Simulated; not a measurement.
## Band-structure calculation, with input and output: Al2InAs3 (part 2 of 2)

The same run, continued: Al2InAs3 (6 atoms in the cell); DFT, HSE06, plane waves, PAW, no spin polarisation; cutoff 420 eV, 6×6×2 k-mesh, fixed occupations. The structure was built on a prototype by a generator; it need not be a known phase. The geometry comes from this level: r2SCAN.

Geometry of the input (Å; fractional positions):
```
4.1134  0.0000  0.0000
-2.0567  3.5623  0.0000
0.0000  0.0000  10.0909
Al 0.0000  0.0000  -0.0065
Al 0.6667  0.3333  0.6726
In 0.3333  0.6667  0.3352
As 0.6667  0.3333  0.9167
As 0.3333  0.6667  0.5966
As 0.0000  0.0000  0.2354
```

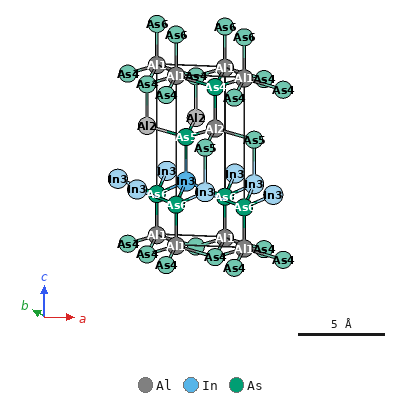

**Figure 1.** The structure as given in the input (ball-and-stick view of the cell of the calculation, seen slightly off an axis; neighbours outside the cell are drawn fainter; atoms are numbered from 1 in the order of the input). An atom can appear more than once, as a periodic image.

```
hybrid outer 2: dexx = +1.676e-6 eV, tail = 5.06e-8 eV, Δε = 2.31e-3 eV (about 8.69e-5 eV left of the loop's levels), ΔF = 4.23e-3 eV/Å (tail 7.08e-4)
NSCF: frozen V_eff on 6 k-points
hybrid SCF converged: 2 outer / 15 inner (+6 warm-up), last move |dexx| = 1.68e-6 eV, tail = 5.06e-8 eV
Stability not checked: this state was not tested for a lower state beside it, because the functional holds exact exchange (a hybrid, or Hartree-Fock), whose exchange loop this test does not read (fock_operator; see scf.lower_state_search)
Free energy (F): -21252.165985 eV
Frozen-core exchange: fock
Harris-Foulkes:  -21252.165985 eV  (|F-HF|=1.79e-9)
Internal energy: -21252.165985 eV  (E = F + TS)
E sigma→0 (E₀):  -21252.165985 eV
Fermi energy:    6.630400 eV
--- Per-component energies (eV) ---
  E_band       = -1012.302611
  E_kinetic    = 597.335317
  E_local      = -7914.201260  (includes V_loc(G=0)·N_el)
  E_nonlocal   = -1625.734281
  E_hartree    = 4051.796509
  E_xc         = -427.567011
  E_vxc        = -317.630249  (∫ρ·V_xc dr)
  E_exx        = -223.355523  (= α·E_x^exact, valence–valence)
  E_paw        = -10483.492983  (= ΣΔE_a)
  E_vpaw       = 591.045771  (= ΣTr[D̂ρ^β])
  E_aug_tail   = 0.000049  (compensation charges beyond the density's cutoff)
  E_ewald      = -5225.087603
  E_core_change = -1.859199  (= ΣΔE_core)
  E_smearing   = -0.000000  (= −TS)
  E_closure    = -0.000000  (closes the sum)
  Σ components = -21252.165985   (vs F -21252.165985, Δ=0.00e0)
--- Forces (eV/Å), atoms counted from 1 ---
  atom   1  Al     0.00000000     0.00000000    -0.01820037
  atom   2  Al     0.00000000     0.00000000     0.01110208
  atom   3  In     0.00000000     0.00000000    -0.01248745
  atom   4  As     0.00000000     0.00000000     0.00355609
  atom   5  As    -0.00000000     0.00000000    -0.02914101
  atom   6  As     0.00000000    -0.00000000     0.04515384
  max |Σ_I F_I| component: 1.68e-5 eV/Å
--- Stress (GPa, compression-positive) ---
        0.101198       0.000000      -0.000000
        0.000000       0.101198       0.000000
       -0.000000       0.000000       0.080839
  P = ⅓ Tr σ = 0.0944 GPa (0.944 kbar)
--- Band table (eV; the first three rows and the last of 14) ---
  k-point 0: bands = ["-31.7557", "-31.7436", "-31.7436", "-31.7260", "-31.7260", "-31.6247", "-31.6247", "-31.6210", "-31.6127", "-31.6127", "-31.5276", "-31.5276", "-31.5205", "-31.5140", "-31.5140", "-9.4731", "-9.4192", "-9.4192", "-9.2832", "-9.2832", "-6.6068", "-5.5665", "-5.5432", "1.2524", "1.5733", "5.2849", "5.2849", "5.6313", "5.6313", "6.2847", "6.6304", "6.6304", "8.2737", "8.8110", "9.2403", "11.2320", "11.2320"]
  k-point 1: bands = ["-31.7557", "-31.7436", "-31.7436", "-31.7260", "-31.7260", "-31.6247", "-31.6247", "-31.6210", "-31.6127", "-31.6127", "-31.5276", "-31.5276", "-31.5205", "-31.5140", "-31.5140", "-9.4732", "-9.4192", "-9.4192", "-9.2832", "-9.2832", "-6.3457", "-6.2706", "-5.0293", "0.2216", "3.8509", "4.2022", "5.2288", "5.2288", "5.7568", "5.7568", "6.5345", "6.5345", "8.7369", "9.2216", "9.5185", "11.4405", "11.5067"]
  k-point 2: bands = ["-31.7555", "-31.7436", "-31.7436", "-31.7260", "-31.7258", "-31.6247", "-31.6245", "-31.6208", "-31.6127", "-31.6127", "-31.5276", "-31.5275", "-31.5204", "-31.5140", "-31.5140", "-9.4938", "-9.4168", "-9.4050", "-9.2913", "-9.2812", "-6.3411", "-5.3504", "-5.3195", "1.2685", "1.6154", "3.8337", "4.2358", "4.7857", "4.7882", "5.4417", "6.0473", "6.1944", "9.4577", "9.7464", "10.3052", "11.1680", "11.5297"]
  k-point 13: bands = ["-31.7551", "-31.7438", "-31.7437", "-31.7256", "-31.7254", "-31.6244", "-31.6241", "-31.6204", "-31.6128", "-31.6127", "-31.5274", "-31.5273", "-31.5201", "-31.5140", "-31.5139", "-9.5667", "-9.3868", "-9.3827", "-9.2903", "-9.2880", "-4.7574", "-4.6707", "-4.2705", "0.5904", "0.6673", "0.6944", "2.8758", "2.8790", "3.2746", "4.1101", "4.1746", "4.2456", "10.6497", "10.8354", "11.0816", "11.4953", "11.5119"]
```

File bands.tsv:
```
# k_distance	band_0	band_1	band_2	band_3	band_4	band_5	band_6	band_7	band_8	band_9	band_10	band_11	band_12	band_13	band_14	band_15	band_16	band_17	band_18	band_19	band_20	band_21	band_22	band_23	band_24	band_25	band_26	band_27	band_28	band_29	band_30	band_31	band_32	band_33	band_34	band_35	band_36
# fermi_ev = 6.630400
# lock_threshold_ev = 1e-6
# [0, 0, 0] at k_distance = 0.000000
# [0.5, 0, 0] at k_distance = 0.881898
# [0.3333333333, 0.3333333333, 0] at k_distance = 1.391063
# [0, 0, 0.5] at k_distance = 2.455919
# [0.5, 0, 0.5] at k_distance = 3.337818
# [0.3333333333, 0.3333333333, 0.5] at k_distance = 3.846982
# levels_relative_to = fermi_ev
# free_energy_ev = -21252.165985
# largest_residual_norms_ev = 1.452e-4 1.435e-4 1.288e-4 1.162e-4 9.797e-5 1.245e-4 1.011e-4 1.196e-4 1.421e-4 1.054e-4 1.662e-4 1.683e-4 1.252e-4 1.467e-4 9.435e-5 2.492e-4 2.669e-4 2.661e-4 2.428e-4 2.509e-4 2.780e-4 2.689e-4 2.746e-4 5.814e-4 7.737e-4 4.906e-4 7.324e-4 7.741e-4 1.196e-3 9.242e-4 8.731e-4 8.301e-4 1.271e-3 6.583e-4 1.051e-3 1.046e-3 1.841e-3
0.000000	-38.386051	-38.373982	-38.373982	-38.356414	-38.356414	-38.255116	-38.255116	-38.251355	-38.243095	-38.243095	-38.158031	-38.158031	-38.150888	-38.144427	-38.144427	-16.103527	-16.049622	-16.049622	-15.913566	-15.913566	-13.237179	-12.196916	-12.173624	-5.378020	-5.057102	-1.345456	-1.345456	-0.999078	-0.999078	-0.345714	0.000000	0.000000	1.643344	2.180556	2.609854	4.601574	4.601574
0.881898	-38.385592	-38.374232	-38.373996	-38.356374	-38.355556	-38.255179	-38.254347	-38.250853	-38.243277	-38.243013	-38.158084	-38.157498	-38.150574	-38.144513	-38.144180	-16.204961	-16.019936	-16.002933	-15.939699	-15.894602	-11.679392	-11.465509	-10.982234	-6.303867	-6.092062	-5.996065	-2.752886	-2.731056	-2.615330	-2.472854	-1.850808	-1.395529	1.775361	2.529500	3.055743	3.385513	4.981964
1.391063	-38.385524	-38.374162	-38.374102	-38.356004	-38.355802	-38.254834	-38.254549	-38.250822	-38.243166	-38.243142	-38.157775	-38.157722	-38.150540	-38.144378	-38.144299	-16.197058	-16.017195	-16.013100	-15.920731	-15.918431	-11.388393	-11.301361	-10.901489	-5.977411	-5.907900	-5.878509	-4.106702	-4.057580	-3.764358	-2.118330	-1.916024	-1.862636	2.656672	3.014715	3.036657	6.365761	6.423362
2.455919	-38.386054	-38.373981	-38.373981	-38.356416	-38.356416	-38.255118	-38.255118	-38.251357	-38.243093	-38.243093	-38.158033	-38.158033	-38.150891	-38.144425	-38.144425	-16.103591	-16.049625	-16.049625	-15.913565	-15.913565	-12.976064	-12.901000	-11.659687	-6.408837	-2.779513	-2.428211	-1.401591	-1.401591	-0.873642	-0.873642	-0.095880	-0.095880	2.106506	2.591207	2.888072	4.810112	4.876280
3.337818	-38.385589	-38.374229	-38.373991	-38.356369	-38.355550	-38.255174	-38.254342	-38.250851	-38.243274	-38.243009	-38.158080	-38.157493	-38.150571	-38.144510	-38.144175	-16.204967	-16.019920	-16.002926	-15.939695	-15.894593	-11.717997	-11.351281	-11.071829	-6.360680	-5.954174	-5.891368	-3.298615	-3.234884	-2.608623	-2.235645	-1.242023	-1.108253	2.078010	2.160719	2.782274	3.965923	4.068115
3.846982	-38.385525	-38.374153	-38.374092	-38.356001	-38.355799	-38.254831	-38.254545	-38.250823	-38.243158	-38.243133	-38.157770	-38.157718	-38.150541	-38.144370	-38.144290	-16.197052	-16.017186	-16.013097	-15.920721	-15.918427	-11.387780	-11.301100	-10.900901	-6.040039	-5.963141	-5.936020	-3.754628	-3.751391	-3.355776	-2.520299	-2.455767	-2.384790	4.019342	4.205038	4.451184	4.864923	4.881529
```

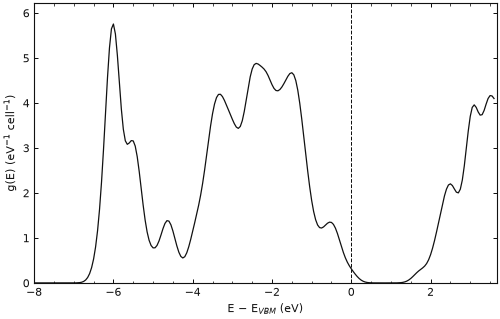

**Figure 2.** Density of states (the curve is built from the levels of the k mesh with Gaussians 0.4 eV wide, which also blur the band edges), with energies from the valence-band top. There is a gap of 1.64 eV on the k-point mesh. Small ripples come from the finite k-point mesh.

Summary:

| quantity | value |
| --- | --- |
| outcome | converged |
| space group (tolerance 0.01 Å) | P3m1 (156) |
| electrons treated | 64 |
| free energy | −21252.1660 eV |
| Fermi energy | 6.630 eV |
| gap on the k-point mesh | 1.64 eV |
| pressure | 0.09 GPa |
| largest force (length of the vector) | 0.045 eV/Å |
| wall time | 61 s (CPU time 3.7 min) |
| peak memory | 3.1 GiB |

Warnings of the run: the exchange loop's threshold is looser than advised for the stress; the SCF threshold is looser than advised for the printed stress.

Hardware: 4 threads of AMD EPYC 9B45 (Zen 5). The host was shared with other jobs. The program was a development build.
